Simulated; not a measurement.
**Band-structure calculation of SnS2 (part 2 of 2)**

SnS2 (P-3m1, 3 atoms in the cell); DFT, HSE06, plane waves, PAW, no spin polarisation; cutoff 420 eV, 6×6×4 k-mesh, fixed occupations. The structure was built on a prototype by a generator. The geometry comes from this level: r2scan-rvv10 (a point of a series of strains).

Geometry of the input (Å; fractional positions):
```
3.6608  0.0000  0.0000
-1.8304  3.1703  0.0000
0.0000  0.0000  5.9618
Sn 0.0000  0.0000  0.0000
S  0.3333  0.6667  0.2456
S  0.6667  0.3333  0.7544
```

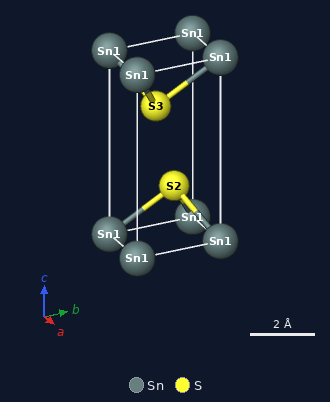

The structure (ball-and-stick view of the cell of the calculation, seen slightly off an axis; atoms are numbered from 1 in the order of the input).

**Output, continued**
```
SCF iter   1: F=—  HF=-7834.661482 eV  |F-HF|=—  |Δ(HF+E_count)|=         —  Δρ=6.15e-3  dr2=1.80e-2  ethr=3.14e-6  ⟨swp⟩=7.8  Hψ=2185  notcnv=0
preconditioner: auto → none  [insulator: Δε(μ)=2.365 eV  Ē_g=18.142 eV  n_scr=22 (ndim 8)  ℏωp=22.8 eV  f_vac=0.027]
SCF iter   2: F=—  HF=-7834.657060 eV  |F-HF|=—  |Δ(HF+E_count)|=   4.42e-3  Δρ=2.70e-3  dr2=4.26e-3  ethr=3.14e-6  ⟨swp⟩=5.0  Hψ=1561  notcnv=0
SCF iter   3: F=—  HF=-7834.665566 eV  |F-HF|=—  |Δ(HF+E_count)|=   8.51e-3  Δρ=1.68e-3  dr2=2.33e-3  ethr=3.14e-6  ⟨swp⟩=5.0  Hψ=1484  notcnv=0
iter 4 solved again at ethr=3.81e-8 eV; its pass at ethr=3.14e-6 eV (dr2=9.92e-6 eV) is discarded
SCF iter   4: F=—  HF=-7834.664928 eV  |F-HF|=—  |Δ(HF+E_count)|=   6.39e-4  Δρ=1.50e-4  dr2=4.12e-5  ethr=3.81e-8  ⟨swp⟩=3.7  Hψ=2365  notcnv=0
SCF iter   5: F=—  HF=-7834.665118 eV  |F-HF|=—  |Δ(HF+E_count)|=   1.90e-4  Δρ=1.73e-4  dr2=3.94e-5  ethr=3.81e-8  ⟨swp⟩=5.1  Hψ=1524  notcnv=0
SCF iter   6: F=-7834.665105 eV  HF=-7834.665107 eV  |F-HF|=2.04e-6  |Δ(HF+E_count)|=   1.04e-5  Δρ=3.38e-5  dr2=3.96e-6  ethr=3.81e-8  ⟨swp⟩=4.5  Hψ=1346  notcnv=0
SCF 2 stopped early in 6 iterations: F = -7834.665105 eV  dr2 = 3.96e-6
  Residual-converged pass: ⟨swp⟩=4.0  Hψ=1238  notcnv=0  max |occ|·‖R‖ = 6.6e-6 eV (tolerance 6.7e-6 eV)  dr2=3.97e-6  dr2_onsite=5.55e-8  max |Δocc| = 0.0e0
hybrid outer 1: dexx = +1.033e-2 eV, tail = 4.66e-5 eV
Exchange kernel: α = 0.2500, screened, ω = 0.2079 Å⁻¹, Wigner–Seitz truncation, v(0) = 1046.3641 eV·Å³, q-mesh 6×6×4, nearest image of the exchange supercell L = 21.96 Å, pair-density grid 15×15×25, without the augmentation charges, whose exchange is taken in its separable form by FFT convolution over the k-point mesh (sized by the pseudopotential files, 24×24×40 at the most), smooth part of the exact exchange by density-matrix convolution
Frozen-core exchange: fock
SCF iter   1: F=—  HF=-7834.664918 eV  |F-HF|=—  |Δ(HF+E_count)|=         —  Δρ=1.90e-5  dr2=2.59e-7  ethr=8.97e-7  ⟨swp⟩=3.5  Hψ=978  notcnv=0
preconditioner: auto → none  [insulator: Δε(μ)=2.387 eV  Ē_g=18.183 eV  n_scr=22 (ndim 8)  ℏωp=22.8 eV  f_vac=0.027]
SCF iter   2: F=—  HF=-7834.664919 eV  |F-HF|=—  |Δ(HF+E_count)|=   8.22e-7  Δρ=1.51e-5  dr2=1.37e-7  ethr=8.20e-10  ⟨swp⟩=6.0  Hψ=1822  notcnv=0  defer=24
SCF iter   3: F=—  HF=-7834.664919 eV  |F-HF|=—  |Δ(HF+E_count)|=   3.24e-8  Δρ=5.73e-6  dr2=9.79e-9  ethr=4.96e-10  ⟨swp⟩=3.9  Hψ=1095  notcnv=0
SCF iter   4: F=—  HF=-7834.664919 eV  |F-HF|=—  |Δ(HF+E_count)|=   2.93e-8  Δρ=1.67e-6  dr2=3.21e-9  ethr=2.74e-11  ⟨swp⟩=5.5  Hψ=1501  notcnv=0  defer=5
SCF iter   5: F=-7834.664919 eV  HF=-7834.664919 eV  |F-HF|=1.55e-11  |Δ(HF+E_count)|=   1.05e-9  Δρ=1.58e-7  dr2=4.80e-11  ethr=1.19e-11  ⟨swp⟩=3.6  Hψ=1117  notcnv=0
SCF 3 converged in 5 iterations: F = -7834.664919 eV  dr2 = 4.80e-11
  Residual-converged pass: ⟨swp⟩=3.0  Hψ=1104  notcnv=0  max |occ|·‖R‖ = 5.3e-7 eV (tolerance 5.4e-7 eV)  dr2=5.29e-11  dr2_onsite=2.88e-12  max |Δocc| = 0.0e0
hybrid outer 2: dexx = +3.799e-7 eV, tail = 6.27e-9 eV, Δε = 2.33e-3 eV (about 4.91e-5 eV left of the loop's levels), ΔF = 4.08e-4 eV/Å (tail 1.22e-4)
the search or the solves at the SCF's close seem to have found levels that the self-consistency loop had missed (the run counts 2). By its estimate they hold under 1e-12 electrons; where the run keeps them, the occupations were computed again with them
NSCF: frozen V_eff on 9 k-points
hybrid SCF converged: 2 outer / 11 inner (+3 warm-up), last move |dexx| = 3.80e-7 eV, tail = 6.27e-9 eV
Stability not checked: this state was not tested for a lower state beside it, because the functional holds exact exchange (a hybrid, or Hartree-Fock), whose exchange loop this test does not read (fock_operator; see scf.lower_state_search)
Free energy (F): -7834.664919 eV
Frozen-core exchange: fock
Harris-Foulkes:  -7834.664919 eV  (|F-HF|=1.55e-11)
Internal energy: -7834.664919 eV  (E = F + TS)
E sigma→0 (E₀):  -7834.664919 eV
Fermi energy:    5.577824 eV
--- Per-component energies (eV) ---
  E_band       = -167.833566
  E_kinetic    = 399.457109
  E_local      = -1631.253366  (includes V_loc(G=0)·N_el)
  E_nonlocal   = 26.018595
  E_hartree    = 862.711451
  E_xc         = -454.545400
  E_vxc        = -215.419680  (∫ρ·V_xc dr)
  E_exx        = -59.133425  (= α·E_x^exact, valence–valence)
  E_paw        = -5410.689496  (= ΣΔE_a)
  E_vpaw       = -353.791948  (= ΣTr[D̂ρ^β])
  E_aug_tail   = 0.000002  (compensation charges beyond the density's cutoff)
  E_ewald      = -1567.302566
  E_core_change = 0.072176  (= ΣΔE_core)
  E_smearing   = -0.000000  (= −TS)
  E_closure    = 0.000001  (closes the sum)
  Σ components = -7834.664919   (vs F -7834.664919, Δ=9.09e-13)
--- Forces (eV/Å), atoms counted from 1 ---
  atom   1  Sn    -0.00000000    -0.00000000     0.00000000
  atom   2  S     -0.00000000     0.00000000    -0.26153323
  atom   3  S      0.00000000    -0.00000000     0.26153323
  max |Σ_I F_I| component: 5.27e-31 eV/Å
--- Stress (GPa, compression-positive) ---
       -0.094734       0.000000       0.000000
        0.000000      -0.094734       0.000000
        0.000000       0.000000      -0.058506
  P = ⅓ Tr σ = -0.0827 GPa (-0.827 kbar)
--- Band table (eV; the first three rows and the last of 24) ---
  k-point 0: bands = ["-17.2511", "-17.2511", "-17.1811", "-17.1571", "-17.1571", "-9.4639", "-7.2888", "-0.3280", "4.9573", "4.9573", "5.3031", "5.3031", "5.5778", "8.5006", "10.2229", "12.1448", "12.1448"]
  k-point 1: bands = ["-17.2511", "-17.2511", "-17.1810", "-17.1571", "-17.1571", "-9.3889", "-7.4579", "0.1449", "4.6161", "4.9126", "4.9126", "5.3686", "5.3686", "9.1465", "10.2633", "12.0180", "12.0180"]
  k-point 2: bands = ["-17.2511", "-17.2511", "-17.1809", "-17.1572", "-17.1572", "-9.3023", "-7.6330", "0.7739", "3.6653", "4.8780", "4.8780", "5.4243", "5.4243", "9.6299", "10.2959", "11.8988", "11.8988"]
  k-point 23: bands = ["-17.2832", "-17.2832", "-17.1519", "-17.1519", "-17.1296", "-6.8097", "-6.8097", "-1.9248", "1.2950", "1.2950", "1.8492", "5.2441", "5.2441", "9.6972", "12.1616", "12.1616", "14.0299"]
```

**File bands.tsv**
```
# k_distance	band_0	band_1	band_2	band_3	band_4	band_5	band_6	band_7	band_8	band_9	band_10	band_11	band_12	band_13	band_14	band_15	band_16
# fermi_ev = 5.577824
# lock_threshold_ev = 1e-6
# [0, 0, 0] at k_distance = 0.000000
# [0.5, 0, 0] at k_distance = 0.990943
# [0.3333333333, 0.3333333333, 0] at k_distance = 1.563064
# [0, 0, 0.5] at k_distance = 2.822815
# [0.5, 0, 0.5] at k_distance = 3.813758
# [0.3333333333, 0.3333333333, 0.5] at k_distance = 4.385879
# [0, -0.5, 0.25] at k_distance = 6.465449
# [-0.078125, 0.15625, 0] at k_distance = 7.723864
# [0, 0.463542, 0.322917] at k_distance = 8.501678
# levels_relative_to = fermi_ev
# free_energy_ev = -7834.664919
# largest_residual_norms_ev = 5.494e-4 1.202e-4 1.283e-4 1.679e-4 1.572e-4 1.787e-4 2.280e-4 4.946e-4 9.074e-4 1.001e-3 6.464e-4 8.369e-4 8.078e-4 9.064e-4 9.497e-4 1.070e-3 8.910e-4
0.000000	-22.828903	-22.828903	-22.758935	-22.734958	-22.734958	-15.041752	-12.866631	-5.905838	-0.620552	-0.620552	-0.274770	-0.274770	0.000000	2.922747	4.645045	6.566971	6.566971
0.990943	-22.918008	-22.800903	-22.769206	-22.701536	-22.697050	-13.004055	-12.291628	-7.269268	-4.657850	-2.811684	-2.669646	-0.918311	-0.222958	2.579920	5.561494	7.068378	7.416297
1.563064	-22.860908	-22.860908	-22.729749	-22.729749	-22.707548	-12.404479	-12.404479	-7.584014	-3.786304	-3.786304	-3.385446	-1.335010	-1.335010	3.108332	8.247994	8.247994	9.039720
2.822815	-22.828932	-22.828932	-22.758751	-22.734985	-22.734985	-14.880135	-13.210816	-4.803927	-1.912572	-0.699810	-0.699810	-0.153500	-0.153500	4.052124	4.718027	6.321026	6.321026
3.813758	-22.918278	-22.800938	-22.769278	-22.701377	-22.697047	-12.910697	-12.360186	-7.427314	-5.087319	-2.520389	-1.904563	-0.690236	-0.540533	2.414677	5.774813	6.750716	7.453632
4.385879	-22.861071	-22.861071	-22.729759	-22.729759	-22.707403	-12.387482	-12.387482	-7.502659	-4.282854	-4.282854	-3.728632	-0.333694	-0.333694	4.119396	6.583787	6.583787	8.452055
6.465449	-22.918145	-22.800929	-22.769241	-22.701461	-22.697048	-12.960412	-12.322774	-7.352304	-4.886331	-2.599314	-2.423095	-0.677360	-0.379554	2.386603	5.648394	7.368543	7.760404
7.723864	-22.842081	-22.821488	-22.751164	-22.740351	-22.731821	-14.822012	-12.716827	-5.849931	-1.969996	-1.663085	-0.509549	-0.344197	0.020576	3.798488	5.583550	6.145637	7.027643
8.501678	-22.916992	-22.801017	-22.768883	-22.702157	-22.697844	-12.999928	-12.323647	-7.363464	-4.894021	-2.545597	-2.176482	-0.723969	-0.450148	2.335883	5.761089	7.386828	7.540648
```

**File rho_z.tsv**
```
# z_ang	rho[e/angstrom^3]
# format = dft-planar-average/11
# lattice	3.660754809	0.000000000	0.000000000
# lattice	-1.830377404	3.170306661	0.000000000
# lattice	0.000000000	0.000000000	5.961780884
# sites	3
# site	50	0.000000000	0.000000000	0.000000000
# site	16	0.000000000	2.113537774	1.464156953
# site	16	1.830377404	1.056768887	4.497623931
0.000000	1.158137e0
0.149045	1.068894e0
0.298089	8.559991e-1
0.447134	6.324312e-1
0.596178	4.791785e-1
0.745223	4.096291e-1
0.894267	3.931453e-1
1.043312	3.911277e-1
1.192356	3.803946e-1
1.341401	3.599267e-1
1.490445	3.405517e-1
1.639490	3.269847e-1
1.788534	3.101344e-1
1.937579	2.772078e-1
2.086623	2.264605e-1
2.235668	1.689311e-1
2.384712	1.179167e-1
2.533757	8.018642e-2
2.682801	5.579411e-2
2.831846	4.240983e-2
2.980890	3.817082e-2
3.129935	4.240983e-2
3.278979	5.579411e-2
3.428024	8.018642e-2
3.577069	1.179167e-1
3.726113	1.689311e-1
3.875158	2.264605e-1
4.024202	2.772078e-1
4.173247	3.101344e-1
4.322291	3.269847e-1
4.471336	3.405517e-1
4.620380	3.599267e-1
4.769425	3.803946e-1
4.918469	3.911277e-1
5.067514	3.931453e-1
5.216558	4.096291e-1
5.365603	4.791785e-1
5.514647	6.324312e-1
5.663692	8.559991e-1
5.812736	1.068894e0
```

**File v_z.tsv**
```
# z_ang	v_es[eV]	v_tot[eV]
# format = dft-planar-average/11
# xc	hse06
# density_cutoff_ev	1680
# datasets	Sn=:simpson_from_first_knot:soft:fock:shift=0	S=:simpson_from_first_knot:soft:fock:shift=0
# lattice	3.660754809	0.000000000	0.000000000
# lattice	-1.830377404	3.170306661	0.000000000
# lattice	0.000000000	0.000000000	5.961780884
# sites	3
# site	50	0.000000000	0.000000000	0.000000000
# site	16	0.000000000	2.113537774	1.464156953
# site	16	1.830377404	1.056768887	4.497623931
0.000000	5.239997e0	-5.408340e0
0.149045	4.847799e0	-5.682613e0
0.298089	3.871902e0	-6.341226e0
0.447134	2.793098e0	-7.008435e0
0.596178	2.012785e0	-7.405156e0
0.745223	1.532755e0	-7.621008e0
0.894267	1.248973e0	-7.793037e0
1.043312	1.146350e0	-7.916986e0
1.192356	1.194268e0	-7.952650e0
1.341401	1.431523e0	-7.731869e0
1.490445	1.857103e0	-7.148876e0
1.639490	2.497909e0	-6.149843e0
1.788534	3.514497e0	-4.616558e0
1.937579	5.120216e0	-2.443362e0
2.086623	7.221255e0	2.210378e-1
2.235668	9.232096e0	2.822068e0
2.384712	1.062901e1	4.801773e0
2.533757	1.144514e1	6.169693e0
2.682801	1.192588e1	7.130744e0
2.831846	1.217647e1	7.691714e0
2.980890	1.225565e1	7.875247e0
3.129935	1.217647e1	7.691714e0
3.278979	1.192588e1	7.130744e0
3.428024	1.144514e1	6.169693e0
3.577069	1.062901e1	4.801773e0
3.726113	9.232096e0	2.822068e0
3.875158	7.221255e0	2.210378e-1
4.024202	5.120216e0	-2.443362e0
4.173247	3.514497e0	-4.616558e0
4.322291	2.497909e0	-6.149843e0
4.471336	1.857103e0	-7.148876e0
4.620380	1.431523e0	-7.731869e0
4.769425	1.194268e0	-7.952650e0
4.918469	1.146350e0	-7.916986e0
5.067514	1.248973e0	-7.793037e0
5.216558	1.532755e0	-7.621008e0
5.365603	2.012785e0	-7.405156e0
5.514647	2.793098e0	-7.008435e0
5.663692	3.871902e0	-6.341226e0
5.812736	4.847799e0	-5.682613e0
```

**Key numbers**

```tsv
quantity	value
outcome	converged
space group (tolerance 0.01 Å)	P-3m1 (164)
electrons treated	26
free energy	−7834.6649 eV
Fermi energy	5.578 eV
gap on the k-point mesh	2.39 eV
pressure	−0.08 GPa
largest force (length of the vector)	0.262 eV/Å
hardware	4 threads of Intel Xeon (Granite Rapids), 32 GiB of memory available, shared host
wall time	29 s (CPU time 1.7 min)
peak memory	1.7 GiB
```

**Notes**

The program warns: the exchange loop's threshold is looser than advised for the stress; the SCF threshold is looser than advised for the printed stress.
